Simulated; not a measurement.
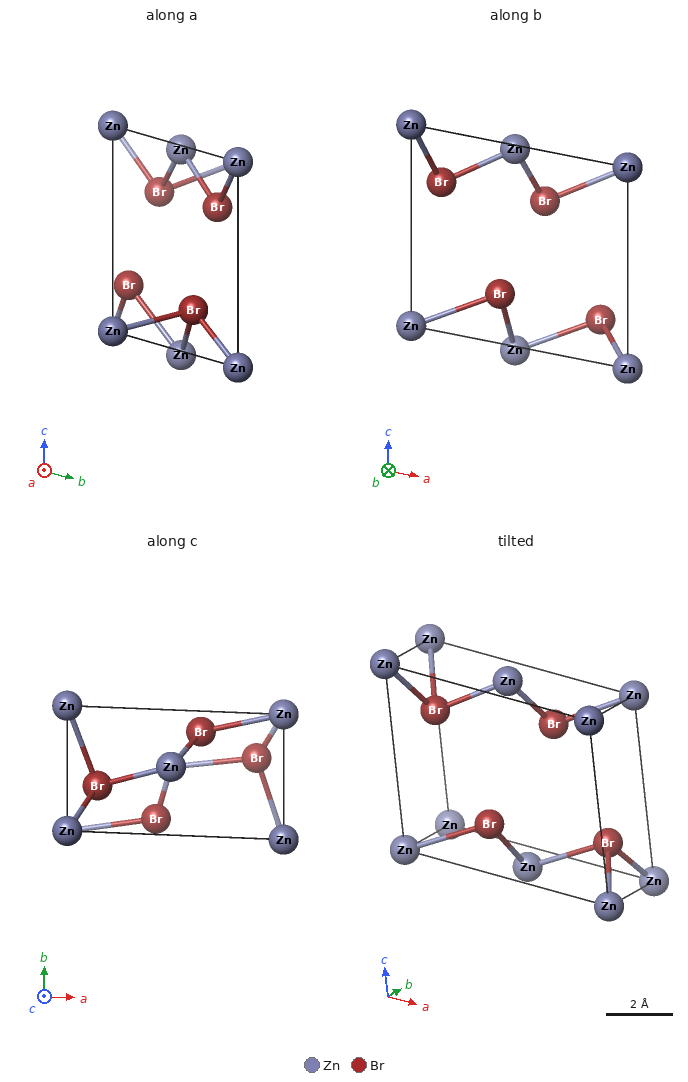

This ball-and-stick model is shown along the a axis, along the b axis, along the c axis and slightly off an axis. One unit cell is framed, with atoms on its boundary repeated.

Lattice parameters: a = 6.6955 Å, b = 3.9549 Å, c = 6.3560 Å, α = 106.062°, β = 100.969°, γ = 89.156°.

**Record the structure as a CIF in P1 with every atom of the cell, with free fractional coordinates to two decimals.**

```cif
data_structure
_symmetry_space_group_name_H-M 'P 1'
_symmetry_Int_Tables_number 1
_cell_length_a 6.6955
_cell_length_b 3.9549
_cell_length_c 6.3560
_cell_angle_alpha 106.062
_cell_angle_beta 100.969
_cell_angle_gamma 89.156
_cell_volume 158.65
loop_
_atom_site_label
_atom_site_type_symbol
_atom_site_fract_x
_atom_site_fract_y
_atom_site_fract_z
_atom_site_occupancy
Zn1 Zn 0.00 0.00 0.00 1
Zn2 Zn 0.48 0.55 0.98 1
Br1 Br 0.14 0.37 0.74 1
Br2 Br 0.62 0.84 0.75 1
Br3 Br 0.41 0.13 0.25 1
Br4 Br 0.87 0.64 0.22 1
```

About the cell: it is a known structure type with the cell strained and the atoms shaken on purpose, and it is unrelaxed. It went into a calculation with the program.

At this level of theory the cell isn't at rest (force components up to 0.8 eV/Å), so its distances can differ from those at equilibrium, the more so the softer the solid.

Time and hardware: the run behind this (6 atoms in its input) took 78 s of wall time on 2 threads (processor not recorded). The program was a development build.
